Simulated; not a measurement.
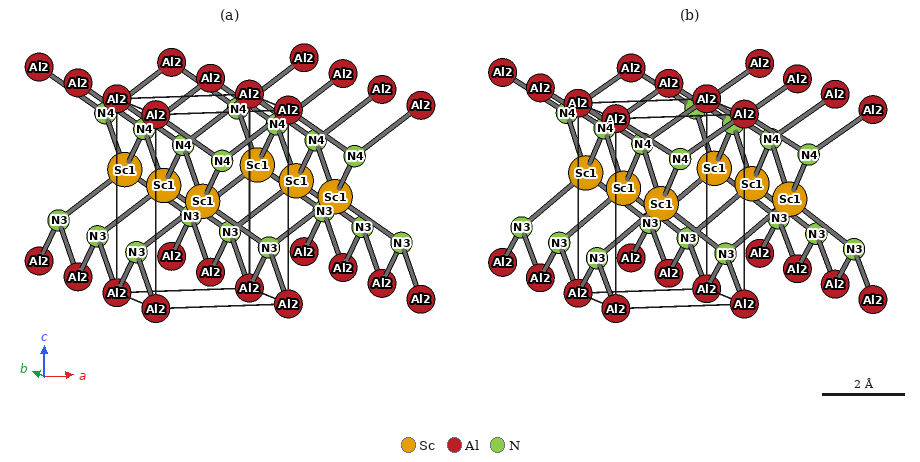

The structure of a crystal of ScAlN2 (a generated structure, set up in P-4m2) (coarse preliminary run) before (left) and after (right) a relaxation, at one scale.

Style: ball-and-stick. Shown: the cell of the calculation, repeated 2 × 3 × 1 with one cell outlined, slightly off an axis.

These are results of DFT PBE, scalar-relativistic, plane waves, PAW, not measurements. (plane-wave cutoff 420 eV; k-point mesh 6 × 6 × 4; occupations gaussian; smearing width 0.1 eV; no spin polarisation; cell and atoms relaxed; force threshold 0.04 eV/Å; at most 70 steps)

### What changed between the two?

After 3 accepted moves (4 points after the start) the energy has fallen by 98.3 meV per atom. Largest force component: 2 eV/Å at the start, 0.012 eV/Å at the end. Pressure: −8.76 GPa at the start and −0.22 GPa at the end. The SCF was repeated once at an unchanged geometry on a basis and grid sized afresh for the cell, which shifted the energy by 1.6 meV per atom at most. The largest moves relative to the cell, 0.12 Å, are those of N3 and N4. N4 goes along +c. Al and Sc stay in place. Cell: a = b 3.381 → 3.279 Å (−3.0 %), c 4.781 → 4.683 Å (−2.1 %). Volume −7.9 %. Some distances before and after: Al2–N3 2.070 → 1.948 Å, Sc1–Sc1 3.381 → 3.279 Å, Sc1–N3 2.070 → 2.086 Å. Among the angles between lasting bonds that change: N3–Sc1–N3 109.5° → 103.6°, Sc1–N3–Sc1 109.5° → 103.6°, Al2–N3–Al2 109.5° → 114.6°. The space group stays P-4m2 (No. 115). Cost: 7 s on 1 thread of Intel(R) Xeon(R) 6975P-C (Granite Rapids), on a shared host, peak memory 0.4 GiB.
